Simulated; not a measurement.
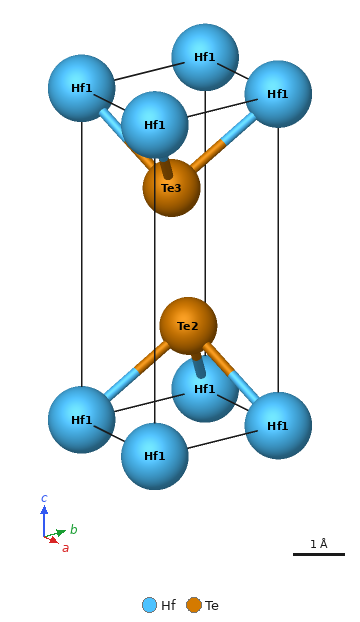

Fig. 1: The structure as given in the input (ball-and-stick view of the cell of the calculation, seen slightly off an axis; atoms are numbered from 1 in the order of the input).

**HfTe2: a changed input and its effect**

System: HfTe2 (P-3m1, 3 atoms in the cell).
Method of the first run: DFT, PBE, plane waves, PAW, no spin polarisation.

The structure was built on a prototype by a generator. The geometry comes from this level: r2scan-rvv10. Text and figures count atoms from 1; the logs count them from 0 in places.

**Input, the first run**
```yaml
crystal:
  lattice:
    - [3.9743065469, 0.0, 0.0]
    - [-1.9871532735, 3.4418504321, 0.0]
    - [0.0, 0.0, 6.7600781494]
  atoms:
    - { symbol: Hf, position: [0.0, 0.0, 0.0] }
    - { symbol: Te, position: [0.3333333333, 0.6666666667, 0.2580955083] }
    - { symbol: Te, position: [0.6666666667, 0.3333333333, 0.7419044917] }
kpoints:
  mp_grid: { grid: [12, 12, 4] }
  band_path:
    path:
      - [0.0, 0.0, 0.0]
      - [0.5, 0.0, 0.0]
      - [0.3333333333, 0.3333333333, 0.0]
      - [0.0, 0.0, 0.5]
      - [0.5, 0.0, 0.5]
      - [0.3333333333, 0.3333333333, 0.5]
    npoints: 1
hamiltonian:
  xc: pbe
scf:
  occupations: { method: fermi_dirac, width: 0.02 }
  n_extra_bands: 4
output:
  forces: true
  stress: true
  eigenvalues: true
```

Launched with:
```bash
dft run input.yaml --threads 2 --pin off --max-ram 3686MiB --backend cpu --events-out ev --progress --plain --runs-dir out
```

Hardware: 2 threads of Arm Neoverse V2, 24 GiB of memory available, shared host.

**Output, shortened to warnings, some set-up lines, iterations and results (the first run)**
```
Basis set: ecut = 420 eV, 1823 PW (Γ), exchange–correlation on 54×54×96 points (8 copies of the dense FFT grid, shifted against one another)
Symmetry: 12 space group operations
k-points: 69 of 576
Initial density: superposition of atomic densities (neutral atoms: chi_scale 0, normalization atom), corrected by the library's trained network
[...]
SCF iter   1: F=—  HF=-29683.736643 eV  |F-HF|=—  |Δ(HF+E_count)|=         —  Δρ=1.16e-3  dr2=1.40e-3  ethr=1.77e-3  ⟨swp⟩=6.3  Hψ=8864  notcnv=0
SCF iter   2: F=—  HF=-29683.737405 eV  |F-HF|=—  |Δ(HF+E_count)|=   7.61e-4  Δρ=5.28e-4  dr2=1.08e-3  ethr=2.41e-6  ⟨swp⟩=2.9  Hψ=5272  notcnv=0
SCF iter   3: F=—  HF=-29683.737230 eV  |F-HF|=—  |Δ(HF+E_count)|=   1.74e-4  Δρ=2.52e-4  dr2=2.23e-4  ethr=1.86e-6  ⟨swp⟩=2.0  Hψ=4313  notcnv=0
SCF iter   4: F=—  HF=-29683.737201 eV  |F-HF|=—  |Δ(HF+E_count)|=   2.89e-5  Δρ=5.86e-5  dr2=9.97e-6  ethr=3.85e-7  ⟨swp⟩=2.0  Hψ=2679  notcnv=0
SCF iter   5: F=—  HF=-29683.737213 eV  |F-HF|=—  |Δ(HF+E_count)|=   1.14e-5  Δρ=1.57e-5  dr2=9.09e-7  ethr=1.72e-8  ⟨swp⟩=2.0  Hψ=4202  notcnv=0
SCF iter   6: F=-29683.737213 eV  HF=-29683.737213 eV  |F-HF|=1.64e-8  |Δ(HF+E_count)|=   9.85e-8  Δρ=4.85e-6  dr2=3.29e-8  ethr=1.72e-10  ⟨swp⟩=3.7  Hψ=10450  notcnv=0
SCF 1 converged in 6 iterations: F = -29683.737213 eV  dr2 = 3.29e-8
NSCF: frozen V_eff on 6 k-points
SCF converged after 6 iterations
Free energy (F): -29683.737213 eV
Harris-Foulkes:  -29683.737213 eV  (|F-HF|=1.64e-8)
Internal energy: -29683.736047 eV  (E = F + TS)
E sigma→0 (E₀):  -29683.736630 eV
Entropy (-TS):   -0.001166 eV (-0.389 meV/atom)
Fermi energy:    10.959398 eV
--- Per-component energies (eV) ---
  E_band       = -664.119232
  E_kinetic    = 781.911243
  E_local      = -10092.240893  (includes V_loc(G=0)·N_el)
  E_nonlocal   = -1864.463526
  E_hartree    = 5159.644312
  E_xc         = -547.892262
  E_vxc        = -473.590891  (∫ρ·V_xc dr)
  E_paw        = -16251.648355  (= ΣΔE_a)
  E_vpaw       = 664.972636  (= ΣTr[D̂ρ^β])
  E_aug_tail   = -0.000419  (compensation charges beyond the density's cutoff)
  E_ewald      = -6869.046147
  E_smearing   = -0.001166  (= −TS)
  E_closure    = 0.000000  (closes the sum)
  Σ components = -29683.737213   (vs F -29683.737213, Δ=0.00e0)
--- Forces (eV/Å), atoms counted from 1 ---
  atom   1  Hf    -0.00000000    -0.00000000     0.00000000
  atom   2  Te    -0.00000000     0.00000000     0.18222589
  atom   3  Te     0.00000000    -0.00000000    -0.18222589
  max |Σ_I F_I| component: 2.31e-18 eV/Å
--- Stress (GPa, compression-positive) ---
        0.919435       0.000000      -0.000000
        0.000000       0.919435      -0.000000
       -0.000000       0.000000       1.894090
  P = ⅓ Tr σ = 1.2443 GPa (12.443 kbar)
```

For the second run the input was changed thus:
```diff
-  mp_grid: { grid: [12, 12, 4] }
+  mp_grid: { grid: [6, 6, 2] }
+basis:
+  ecutwfc: 260
```

Predict how the results change.

The free energy of the second run is 579.5 meV per atom higher, the joint effect of these numerical settings. The largest force goes from 0.182 to 0.224 eV/Å. The SCF takes 7 iterations against 6. The irreducible k-points go from 69 to 14. The plane waves at Γ go from 1823 to 881.

**Output, shortened to warnings, some set-up lines, iterations and results (the second run)**
```
Warning: basis.ecutwfc = 260 eV is below the records' recommended 420 eV, and the density's cutoff is lower with it unless basis.ecutrho_ratio is high enough to keep the records' density cutoff: compare with a run at a higher cutoff
Basis set: ecut = 260 eV, 881 PW (Γ), exchange–correlation on 48×48×72 points (8 copies of the dense FFT grid, shifted against one another)
Symmetry: 12 space group operations
k-points: 14 of 72
Initial density: superposition of atomic densities (neutral atoms: chi_scale 0, normalization atom), corrected by the library's trained network
[...]
SCF iter   1: F=—  HF=-29682.194773 eV  |F-HF|=—  |Δ(HF+E_count)|=         —  Δρ=8.11e-3  dr2=2.78e-2  ethr=1.77e-3  ⟨swp⟩=5.8  Hψ=1636  notcnv=0
SCF iter   2: F=—  HF=-29682.090295 eV  |F-HF|=—  |Δ(HF+E_count)|=   1.04e-1  Δρ=1.23e-2  dr2=1.37e-1  ethr=4.79e-5  ⟨swp⟩=3.6  Hψ=1385  notcnv=0
SCF iter   3: F=—  HF=-29681.999330 eV  |F-HF|=—  |Δ(HF+E_count)|=   9.10e-2  Δρ=1.31e-3  dr2=1.76e-3  ethr=4.79e-5  ⟨swp⟩=3.0  Hψ=976  notcnv=0
SCF iter   4: F=—  HF=-29681.999016 eV  |F-HF|=—  |Δ(HF+E_count)|=   3.15e-4  Δρ=3.98e-4  dr2=3.32e-4  ethr=3.03e-6  ⟨swp⟩=2.0  Hψ=901  notcnv=0
SCF iter   5: F=—  HF=-29681.998970 eV  |F-HF|=—  |Δ(HF+E_count)|=   4.59e-5  Δρ=1.44e-4  dr2=2.14e-5  ethr=5.72e-7  ⟨swp⟩=2.0  Hψ=538  notcnv=0
SCF iter   6: F=—  HF=-29681.998841 eV  |F-HF|=—  |Δ(HF+E_count)|=   1.29e-4  Δρ=2.83e-5  dr2=9.87e-7  ethr=3.69e-8  ⟨swp⟩=2.0  Hψ=693  notcnv=0
SCF iter   7: F=-29681.998841 eV  HF=-29681.998841 eV  |F-HF|=4.39e-8  |Δ(HF+E_count)|=   2.16e-7  Δρ=8.76e-6  dr2=9.20e-8  ethr=1.72e-10  ⟨swp⟩=3.0  Hψ=1893  notcnv=0
SCF 1 converged in 7 iterations: F = -29681.998841 eV  dr2 = 9.20e-8
NSCF: frozen V_eff on 6 k-points
SCF converged after 7 iterations
Free energy (F): -29681.998841 eV
Harris-Foulkes:  -29681.998841 eV  (|F-HF|=4.39e-8)
Internal energy: -29681.996599 eV  (E = F + TS)
E sigma→0 (E₀):  -29681.997720 eV
Entropy (-TS):   -0.002241 eV (-0.747 meV/atom)
Fermi energy:    11.004340 eV
--- Per-component energies (eV) ---
  E_band       = -696.245244
  E_kinetic    = 792.846806
  E_local      = -10100.590761  (includes V_loc(G=0)·N_el)
  E_nonlocal   = -1839.758505
  E_hartree    = 5164.064064
  E_xc         = -549.781264
  E_vxc        = -475.839146  (∫ρ·V_xc dr)
  E_paw        = -16279.723214  (= ΣΔE_a)
  E_vpaw       = 598.987277  (= ΣTr[D̂ρ^β])
  E_aug_tail   = -0.007578  (compensation charges beyond the density's cutoff)
  E_ewald      = -6869.046147
  E_smearing   = -0.002241  (= −TS)
  E_closure    = -0.000000  (closes the sum)
  Σ components = -29681.998841   (vs F -29681.998841, Δ=0.00e0)
--- Forces (eV/Å), atoms counted from 1 ---
  atom   1  Hf    -0.00000000    -0.00000000     0.00000000
  atom   2  Te    -0.00000000     0.00000000     0.22436505
  atom   3  Te     0.00000000    -0.00000000    -0.22436505
  max |Σ_I F_I| component: 1.16e-18 eV/Å
--- Stress (GPa, compression-positive) ---
        0.868325       0.000000      -0.000000
        0.000000       0.868325       0.000000
       -0.000000       0.000000       2.432946
  P = ⅓ Tr σ = 1.3899 GPa (13.899 kbar)
```

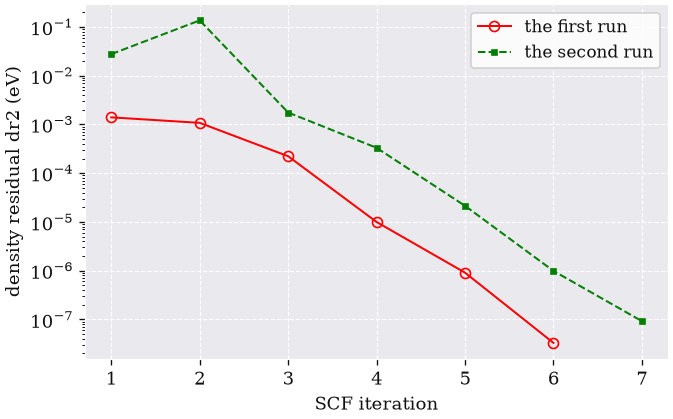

Fig. 2: Convergence of the two runs: density residual dr2 against the SCF iteration. The first run takes 6 iterations in all, and the second run takes 7.

**The two runs side by side**

| quantity | the first run | the second run |
| --- | --- | --- |
| outcome | converged | converged |
| free energy per atom (eV) | −9894.5791 | −9893.9996 |
| energy per atom, smearing taken to zero (eV) | −9894.5789 | −9893.9992 |
| gap on the mesh (eV) | 0.00 | 0.00 |
| pressure (GPa) | 1.24 | 1.39 |
| largest force (eV/Å) | 0.182 | 0.224 |
| SCF iterations | 6 | 7 |
| irreducible k-points | 69 | 14 |
| plane waves at Γ | 1823 | 881 |
| wall time (shared host) | 5 s | 0.91 s |

For both runs: Spin–orbit coupling is left out, which matters for Hf. For the second run: Warnings: the cutoff is below the recommended one.
